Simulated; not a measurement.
**BPd₂: density, localisation and related maps**

The calculation's input:

```
crystal:
  lattice:
    - [0.0, 2.6779360972, 2.6779360972]
    - [2.6779360972, 0.0, 2.6779360972]
    - [2.6779360972, 2.6779360972, 0.0]
  atoms:
    - { symbol: B, position: [0.0, 0.0, 0.0] }
    - { symbol: Pd, position: [0.25, 0.25, 0.25] }
    - { symbol: Pd, position: [0.75, 0.75, 0.75] }
basis:
  ecutwfc: 420
kpoints:
  mp_grid: { grid: [16, 16, 16] }
hamiltonian:
  xc: pbe
scf:
  occupations: { method: gaussian, width: 0.1 }
output:
  forces: true
  stress: true
  eigenvalues: true
  write_density: true
  write_potential: true
  elf: true
  volumetric_format: npy
relax:
  adjacent_minimum: "off"
  f_tol: 0.01
  max_steps: 80
  cell: { stress_tol: 0.05 }
```

Command:

```sh
dft run input.yaml --threads 1 --pin off --max-ram 2560MiB --backend cpu --events-out ev --progress --plain --runs-dir out
```

Below, planes, directions and counts refer to the conventional cell (a = 5.36 Å, b = 5.36 Å, c = 5.36 Å, α = 90.00°, β = 90.00°, γ = 90.00°).

The fields are those of the relaxed geometry.

Space group Fm-3m; started from the fluorite_225 prototype, which need not be the ambient phase; computed without spin polarisation.

Computed with DFT PBE, scalar-relativistic, plane waves, PAW.

In a PAW calculation such maps are meaningful between the atoms, not at the nuclei.

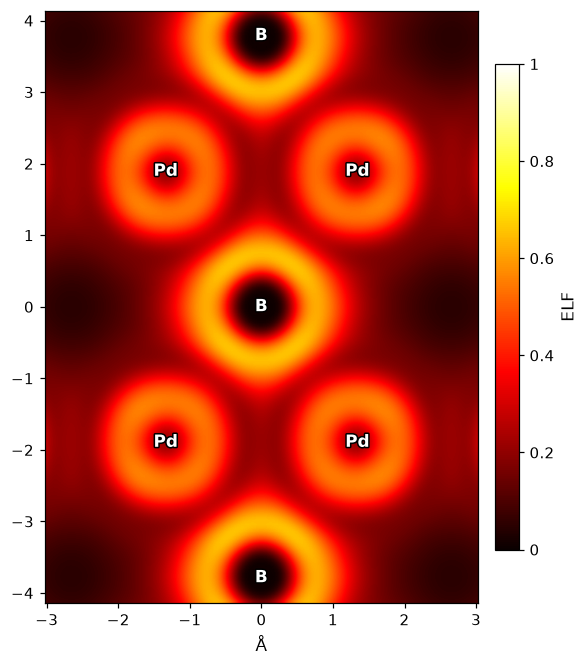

Figure 1. Electron localisation function on the (101) plane of the conventional cell.

What does the map show?

The plane passes through B and Pd nuclei.
B–Pd (2.32 Å): the ELF peaks at about 0.65 in the valence shell of B, 0.7 Å from its nucleus, and drops to about 0.30 between the two atoms.
The features right at Pd lie inside the PAW spheres, where the map follows smoothed inner orbitals and isn't to be read closely.

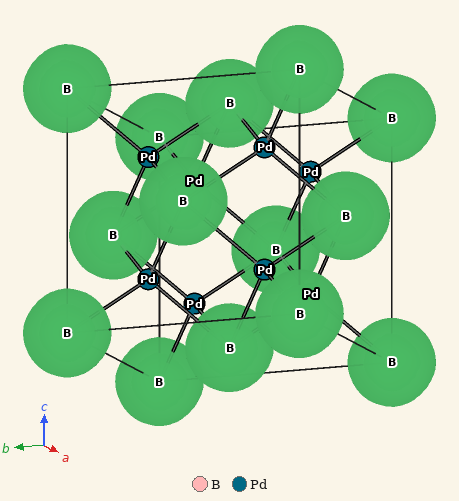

Figure 2. Isosurface of the ELF at 0.55 (green), seen at an oblique angle. Only the valence region is drawn (cores and ρ < 0.01 e/Å³ removed). Sticks mark near contacts.

Identify the bonds, lone pairs and shells in this picture.

At this value the surface marks out four regions wrapped around B (the valence shell of each), counted in one cell of 12 atoms. Any copies at cell faces, edges or corners count once.

Does the calculation give a band gap?

It has no gap at the Fermi level in this calculation.

Run time: a run of the PBE cell relaxation behind this (3 atoms in its input) took 22 s of wall time on one thread of Arm Neoverse V1, with a peak memory of 0.39 GiB. The host was shared, so the time is rough. The program was a development build.
